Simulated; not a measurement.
## Molecular dynamics, with input and output: BeSe (part 3 of 3)

BeSe (16 atoms in the cell); DFT, r2SCAN, plane waves, PAW; cutoff 500 eV, 3×3×2 k-mesh, Fermi–Dirac smearing of 0.19 eV. The structure was built on a prototype by a generator. The run did not end well. The geometry comes from this level: r2SCAN. It belongs to a series of runs on one base structure; here: npt_langevin at 2200 K.

Geometry of the input (Å; fractional positions):
```
7.0290  0.0000  0.0000
-3.5145  6.0873  0.0000
0.0000  0.0000  5.5495
Be 0.0000  0.0000  0.0000
Be 0.0000  0.0000  0.5000
Se 0.1667  0.3333  0.2500
Se 0.3333  0.1667  0.7500
Be 0.0000  0.5000  0.0000
Be 0.0000  0.5000  0.5000
Se 0.1667  0.8333  0.2500
Se 0.3333  0.6667  0.7500
Be 0.5000  0.0000  0.0000
Be 0.5000  0.0000  0.5000
Se 0.6667  0.3333  0.2500
Se 0.8333  0.1667  0.7500
Be 0.5000  0.5000  0.0000
Be 0.5000  0.5000  0.5000
Se 0.6667  0.8333  0.2500
Se 0.8333  0.6667  0.7500
```

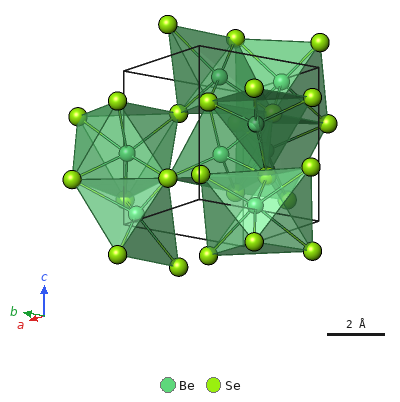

*The geometry at step 19 of the log (polyhedral view of the cell of the calculation, seen at an oblique angle; polyhedra are completed across the faces of the cell).*

Trajectory as extended XYZ, continued
```
16
Lattice="7.0247 0.0000 0.0000 -3.5124 6.0836 0.0000 0.0000 0.0000 5.5462" Properties=species:S:1:pos:R:3:forces:R:3 step=6 time_fs=12.0 energy=-44576.88585 temperature=1632.0 pressure_GPa=4.17
Be    0.0162   -0.0916    0.0956   -0.6443  -0.2889   0.2949
Be   -0.0579    0.0871    2.7346   -0.7022  -0.1569  -0.3117
Se    0.0287    1.9959    1.4529   -0.0344   0.7338  -0.5590
Se    1.6551    1.0506    4.1114   -0.6304   0.2338   0.9831
Be   -1.7121    3.0750    0.0069    0.1006  -0.3220   0.1858
Be   -1.6689    3.1081    2.9113   -0.1252  -0.4923  -0.1274
Se   -1.7766    5.1314    1.3007    0.3075  -0.4801   0.1099
Se    0.0256    4.0824    4.0831   -0.5592   0.2463   0.7424
Be    3.2902    0.0701   -0.1250    0.6036  -0.0299   0.6956
Be    3.2301    0.3887    2.9540    1.4062  -0.7589  -0.7916
Se    3.5583    1.9006    1.4326   -0.4817   0.8971  -0.8891
Se    5.2999    0.9588    4.1569   -0.2463   0.6728   0.4370
Be    1.8821    3.0164   -0.1692   -0.0164   0.1925   0.7950
Be    1.6160    3.0833    2.7876    0.3226   0.4468  -0.9943
Se    1.7656    5.1369    1.4536    0.2451  -0.9765  -0.5704
Se    3.5324    3.9884    4.1712    0.4545   0.0824  -0.0001
16
Lattice="7.0193 0.0000 0.0000 -3.5096 6.0789 0.0000 0.0000 0.0000 5.5418" Properties=species:S:1:pos:R:3:forces:R:3 step=8 time_fs=16.0 energy=-44576.35029 temperature=1438.2 pressure_GPa=5.82
Be   -0.0108   -0.1076    0.1662   -0.8251  -0.3443   0.1336
Be   -0.0588    0.0947    2.7038   -0.8801  -0.2353  -0.1599
Se    0.0354    1.9840    1.4674   -0.1670   0.9924  -0.7337
Se    1.6313    1.0623    4.0910   -1.4899   0.4446   1.6588
Be   -1.6894    3.0647    0.0030    0.0576  -0.3682   0.1827
Be   -1.6226    3.1111    2.9506   -0.2843  -0.6639  -0.1168
Se   -1.7781    5.1590    1.2788    0.3873  -0.8100   0.2144
Se    0.0418    4.0904    4.0710   -0.7301   0.3159   0.9978
Be    3.2144    0.0720   -0.1590    0.7947   0.0593   0.7998
Be    3.1478    0.4967    2.9801    2.2767  -1.1765  -1.2652
Se    3.5724    1.8597    1.4359   -0.5225   1.2703  -1.3811
Se    5.2974    0.9477    4.1575   -0.1968   0.7719   0.5009
Be    1.9354    2.9911   -0.2165   -0.0633   0.1630   0.9550
Be    1.5512    3.0896    2.7687    0.5996   0.5287  -1.1310
Se    1.7547    5.1519    1.4651    0.3641  -1.2320  -0.5860
Se    3.5364    3.9620    4.1666    0.6792   0.2841  -0.0693
16
Lattice="7.0084 0.0000 0.0000 -3.5042 6.0694 0.0000 0.0000 0.0000 5.5332" Properties=species:S:1:pos:R:3:forces:R:3 step=11 time_fs=22.0 energy=-44575.67414 temperature=1289.4 pressure_GPa=8.62
Be   -0.1031   -0.1396    0.2742   -0.6395  -0.2983  -0.4711
Be   -0.0860    0.0919    2.6261   -0.7973  -0.2839   0.4226
Se    0.0416    1.9682    1.4865   -0.6764   1.4096  -1.1350
Se    1.5942    1.0863    4.0582   -2.1066   0.4402   2.2086
Be   -1.6599    3.0447   -0.0072   -0.0539  -0.3611   0.2554
Be   -1.5429    3.1092    3.0202   -0.5199  -0.8850  -0.1426
Se   -1.7894    5.2037    1.2386    0.3674  -1.4598   0.4765
Se    0.0874    4.1022    4.0651   -0.8467   0.4350   1.3030
Be    3.1157    0.0621   -0.1857    0.8969   0.3641   0.6484
Be    3.0977    0.6234    2.9847    2.7644  -1.5431  -1.0856
Se    3.5762    1.8098    1.4356   -0.3118   1.9735  -2.2910
Se    5.2875    0.9372    4.1586   -0.0493   0.7756   0.5127
Be    1.9912    2.9864   -0.2642   -0.1917  -0.0845   0.9507
Be    1.4745    3.0968    2.6980    1.0528   0.5091  -0.9922
Se    1.7347    5.1643    1.4690    0.1600  -1.5995  -0.4210
Se    3.5512    3.9267    4.1574    0.9518   0.6080  -0.2396
16
Lattice="6.9976 0.0000 0.0000 -3.4988 6.0601 0.0000 0.0000 0.0000 5.5247" Properties=species:S:1:pos:R:3:forces:R:3 step=14 time_fs=28.0 energy=-44575.32847 temperature=1333.9 pressure_GPa=10.71
Be   -0.2115   -0.2072    0.3709    0.2707   0.0399  -1.6264
Be   -0.1250    0.0543    2.5503   -0.3829  -0.0640   1.2384
Se    0.0489    1.9582    1.4998   -1.3520   1.6204  -1.4770
Se    1.5485    1.1110    4.0365   -0.8040   0.0139   1.4861
Be   -1.6664    3.0770    0.0338   -0.0979  -0.3507   0.3807
Be   -1.4564    3.1060    3.0915   -0.7005  -1.0795  -0.1424
Se   -1.7973    5.2513    1.1937    0.1341  -2.1070   0.8077
Se    0.1336    4.1156    4.0694   -0.6736   0.5763   1.4450
Be    3.0880    0.0835   -0.1885    0.7080   0.6911   0.1535
Be    3.1564    0.6800    2.9637    1.4334  -1.6336   0.9756
Se    3.5679    1.7663    1.4282    0.0445   2.9941  -3.4195
Se    5.2673    0.9418    4.1622    0.1083   0.6279   0.3736
Be    2.0137    2.9768   -0.2799   -0.3080  -0.3758   0.6300
Be    1.4430    3.1398    2.5922    1.2315   0.2908  -0.4743
Se    1.7053    5.1649    1.4656   -0.5464  -2.0167   0.0199
Se    3.5712    3.9051    4.1544    0.9347   0.7728  -0.3708
16
Lattice="6.9938 0.0000 0.0000 -3.4969 6.0568 0.0000 0.0000 0.0000 5.5217" Properties=species:S:1:pos:R:3:forces:R:3 step=16 time_fs=32.0 energy=-44575.11415 temperature=1263.6 pressure_GPa=11.33
Be   -0.2697   -0.2635    0.4061    1.0338   0.2579  -2.3540
Be   -0.1391    0.0122    2.5298   -0.0827   0.1296   1.6210
Se    0.0574    1.9589    1.5089   -1.8730   1.4381  -1.7196
Se    1.5174    1.1281    4.0242    0.3071  -0.2475   1.0104
Be   -1.6473    3.1012    0.0924   -0.1414  -0.3050   0.3688
Be   -1.4169    3.0747    3.1352   -0.6327  -1.0251   0.0254
Se   -1.8004    5.2742    1.1720   -0.1716  -2.4138   1.0136
Se    0.1676    4.1300    4.0755   -0.7028   0.5355   1.4168
Be    3.0789    0.1071   -0.1612    0.5686   0.8733  -0.3119
Be    3.2303    0.6824    2.9456    0.4222  -1.7597   2.4385
Se    3.5632    1.7451    1.4220    0.1917   3.6423  -4.0728
Se    5.2506    0.9551    4.1608    0.2724   0.4495   0.2934
Be    2.0067    2.9749   -0.2695   -0.2536  -0.4288   0.2592
Be    1.4254    3.1661    2.5202    1.3216   0.1910   0.0380
Se    1.6823    5.1584    1.4674   -0.9930  -2.1073   0.2491
Se    3.5894    3.8943    4.1431    0.7335   0.7699  -0.2758
16
Lattice="6.9893 0.0000 0.0000 -3.4947 6.0529 0.0000 0.0000 0.0000 5.5182" Properties=species:S:1:pos:R:3:forces:R:3 step=19 time_fs=38.0 energy=-44575.21262 temperature=1398.2 pressure_GPa=11.29
Be   -0.3267   -0.3464    0.3546    1.4766   0.1380  -2.4095
Be   -0.1787   -0.0524    2.5420    0.3831   0.2446   1.5334
Se    0.0558    1.9685    1.5202   -2.4848   0.9251  -1.9202
Se    1.4818    1.1505    4.0061    1.4346  -0.2978   0.7215
Be   -1.5963    3.1065    0.1841   -0.2404  -0.0509   0.2922
Be   -1.3305    2.9699    3.1539   -0.4257  -0.4872   0.2565
Se   -1.8055    5.2996    1.1540   -0.6450  -2.5765   1.1289
Se    0.2036    4.1620    4.0802   -0.7447   0.1891   1.1969
Be    3.0808    0.1501   -0.1211    0.2231   0.8293  -0.7825
Be    3.3850    0.6232    2.9449   -0.5388  -1.5710   2.8249
Se    3.5551    1.7273    1.4021    0.0775   3.8599  -3.6396
Se    5.2239    0.9767    4.1576    0.7425   0.0733   0.4004
Be    1.9967    2.9915   -0.2412   -0.1603  -0.4092  -0.3433
Be    1.4417    3.1693    2.4121    1.4226   0.0239   0.8506
Se    1.6430    5.1283    1.4793   -0.7918  -1.5861  -0.0284
Se    3.6291    3.8847    4.1272    0.2715   0.6956  -0.0815
16
Lattice="6.9864 0.0000 0.0000 -3.4932 6.0504 0.0000 0.0000 0.0000 5.5159" Properties=species:S:1:pos:R:3:forces:R:3 step=22 time_fs=44.0 energy=-44575.61222 temperature=2042.8 pressure_GPa=11.31
Be   -0.3189   -0.4493    0.1967    0.9184  -0.2361  -1.4313
Be   -0.2418   -0.1028    2.5638    0.7810   0.2288   0.9946
Se    0.0351    1.9758    1.5203   -2.2682   0.7161  -1.7565
Se    1.4412    1.1686    3.9863    2.0244  -0.1344   0.8500
Be   -1.5678    3.0957    0.2886   -0.3837   0.2846   0.2879
Be   -1.2435    2.8400    3.1599   -0.1034   0.4298   0.3304
Se   -1.8138    5.3060    1.1370   -0.8161  -2.3380   1.0065
Se    0.2184    4.2033    4.0917   -0.8164  -0.2751   0.8206
Be    3.1163    0.2485   -0.0632   -0.4464   0.0790  -1.1092
Be    3.5416    0.5067    3.0236   -1.5033  -0.8909   0.8485
Se    3.5494    1.7124    1.3795   -0.0060   3.3810  -1.3361
Se    5.1963    0.9891    4.1477    1.6614  -0.1916   1.1718
Be    1.9603    3.0158   -0.2432   -0.0651  -0.2726  -0.7567
Be    1.5166    3.1492    2.3602    1.0946  -0.5344   1.0718
Se    1.6013    5.0868    1.4918    0.3542  -0.7845  -0.9800
Se    3.6863    3.8782    4.1219   -0.4253   0.5382  -0.0125
16
Lattice="6.9842 0.0000 0.0000 -3.4921 6.0485 0.0000 0.0000 0.0000 5.5141" Properties=species:S:1:pos:R:3:forces:R:3 step=25 time_fs=50.0 energy=-44575.61767 temperature=1971.5 pressure_GPa=11.66
Be   -0.2931   -0.6116   -0.0162    0.4097   0.2623   0.1931
Be   -0.2908   -0.1144    2.6582    0.6989   0.0579   0.1499
Se    0.0112    1.9914    1.5063   -1.3657   0.3470  -1.5542
Se    1.4084    1.1866    3.9808    2.3251  -0.0341   0.8757
Be   -1.5663    3.0826    0.3879   -0.5638   0.5859   0.3217
Be   -1.1281    2.7398    3.1442    0.0350   1.1293   0.4417
Se   -1.8239    5.2989    1.1424   -0.8192  -1.7600   0.6090
Se    0.2285    4.2409    4.0919   -0.9342  -0.6742   0.7168
Be    3.1348    0.3781   -0.0280   -1.2806  -1.3169  -1.6659
Be    3.6225    0.3290    3.1059   -2.1918  -0.6247  -0.8856
Se    3.5537    1.7231    1.3478    0.2066   3.5179   1.0422
Se    5.1719    1.0007    4.1360    2.2712  -0.1462   1.8387
Be    1.9470    3.0341   -0.2702   -0.0701  -0.1046  -0.7290
Be    1.6400    3.1034    2.3565    0.5509  -0.8992   0.7344
Se    1.5674    5.0373    1.5012    1.4908  -0.2420  -1.4893
Se    3.7421    3.8764    4.1315   -0.7628  -0.0984  -0.5992
16
Lattice="6.9835 0.0000 0.0000 -3.4917 6.0479 0.0000 0.0000 0.0000 5.5136" Properties=species:S:1:pos:R:3:forces:R:3 step=28 time_fs=56.0 energy=-44575.04994 temperature=2122.9 pressure_GPa=13.25
Be   -0.2640   -0.7913   -0.2166   -0.6081   2.5530   2.7758
Be   -0.3509   -0.1107    2.7609    0.4186  -0.1281  -0.4619
Se   -0.0304    2.0188    1.4830   -0.1584  -0.3517  -1.6844
Se    1.3601    1.1997    3.9891    2.5481  -0.0275   0.7117
Be   -1.5832    3.1181    0.5171   -0.8282   0.6591   0.1624
Be   -1.0018    2.7191    3.1227   -0.4003   1.0553   1.0897
Se   -1.8329    5.2888    1.1509   -0.8349  -1.1400   0.4000
Se    0.2335    4.2607    4.0853   -0.9977  -1.3050   1.1844
Be    3.1119    0.4642   -0.0316   -1.5921  -1.9216  -1.8544
Be    3.6087    0.1252    3.1651   -1.4524   0.2840  -1.2792
Se    3.5678    1.7478    1.3321    0.1462   3.5969   1.8605
Se    5.1573    1.0100    4.1412    1.6316  -0.2205   1.3056
Be    1.9208    3.0179   -0.2693    0.0309   0.1079  -0.4256
Be    1.7640    3.0218    2.3930    0.2038  -0.7054   0.1670
Se    1.5397    4.9853    1.5069    2.1796  -0.2748  -1.4767
Se    3.7899    3.8722    4.1260   -0.2867  -2.1817  -2.4750
16
Lattice="6.9845 0.0000 0.0000 -3.4922 6.0487 0.0000 0.0000 0.0000 5.5144" Properties=species:S:1:pos:R:3:forces:R:3 step=30 time_fs=60.0 energy=-44574.55632 temperature=1950.3 pressure_GPa=14.07
Be   -0.2786   -0.8600   -0.3155   -1.4808   4.0811   4.2735
Be   -0.3960   -0.1025    2.8184    0.2410  -0.2792  -0.7703
Se   -0.0673    2.0479    1.4623    0.5596  -0.8868  -1.5880
Se    1.3259    1.2090    4.0029    2.5109  -0.0231   0.4811
Be   -1.5984    3.1567    0.6187   -1.1646   0.6467  -0.0602
Be   -0.9276    2.7153    3.1407   -0.6368   0.8850   1.3458
Se   -1.8330    5.2841    1.1567   -0.8563  -0.7031   0.4640
Se    0.2387    4.2740    4.0892   -0.9397  -2.1434   1.8110
Be    3.0436    0.4768   -0.0877   -1.2960  -1.3493  -1.0219
Be    3.5571   -0.0024    3.1931   -0.7755   1.5700  -1.7096
Se    3.5733    1.7636    1.3248   -0.1622   2.8449   1.2593
Se    5.1496    1.0228    4.1555    0.9558  -0.6244   0.8042
Be    1.9058    3.0096   -0.2570    0.1432   0.2402  -0.1586
Be    1.8350    2.9537    2.4075    0.1406  -0.4544  -0.1661
Se    1.5269    4.9471    1.5078    2.4169  -0.2613  -1.2643
Se    3.8133    3.8682    4.1167    0.3437  -3.5428  -3.6999
16
Lattice="6.9892 0.0000 0.0000 -3.4946 6.0528 0.0000 0.0000 0.0000 5.5181" Properties=species:S:1:pos:R:3:forces:R:3 step=33 time_fs=66.0 energy=-44574.59434 temperature=1968.1 pressure_GPa=13.90
Be   -0.3628   -0.8448   -0.3362   -1.1985   2.6031   3.0813
Be   -0.4525   -0.0950    2.8766    0.1203  -0.4386  -0.9708
Se   -0.1218    2.0914    1.4442    1.1525  -1.3494  -1.4265
Se    1.2869    1.2133    4.0240    2.0194   0.1724  -0.0425
Be   -1.6764    3.1982    0.7558   -1.3574   0.3209  -0.3979
Be   -0.8256    2.7616    3.1776   -1.0745   0.1734   1.4271
Se   -1.8373    5.2675    1.1607   -0.7723   0.2026   0.6931
Se    0.2320    4.3058    4.1035   -0.3841  -3.2635   2.9483
Be    2.8961    0.4779   -0.2172   -0.3645  -0.5941   0.5418
Be    3.4644   -0.1393    3.1827   -0.3936   3.4126  -2.7881
Se    3.5828    1.7863    1.3111   -0.7789   1.4504   0.2653
Se    5.1354    1.0347    4.1818    0.5735  -0.9181   0.2568
Be    1.8663    3.0344   -0.2463    0.3139   0.2928   0.0738
Be    1.9467    2.8575    2.4148    0.0472  -0.0061  -0.3107
Se    1.5127    4.9022    1.5157    2.5844  -0.2480  -1.0530
Se    3.8537    3.8438    4.0836   -0.4875  -1.8104  -2.2978
```

Outcome

```json
{"quantity": "outcome", "value": "stopped at the time limit"}
{"quantity": "mean temperature over the second half", "value": "1851 K"}
{"quantity": "trajectory", "value": "33 steps, 66 fs"}
{"quantity": "ensemble", "value": "npt_langevin"}
{"quantity": "temperature in the input", "value": "2200 K"}
{"quantity": "time step", "value": "2.0 fs"}
{"quantity": "space group of the start (tolerance 0.01 Å)", "value": "P6₃/mmc (194)"}
{"quantity": "hardware", "value": "4 threads of Arm Neoverse V1, 112 GiB of memory available, shared host"}
{"quantity": "wall time", "value": "7.6 min (CPU time 30 min)"}
{"quantity": "peak memory", "value": "1.4 GiB"}
```

The run was cut off by its time limit, so the output is incomplete.
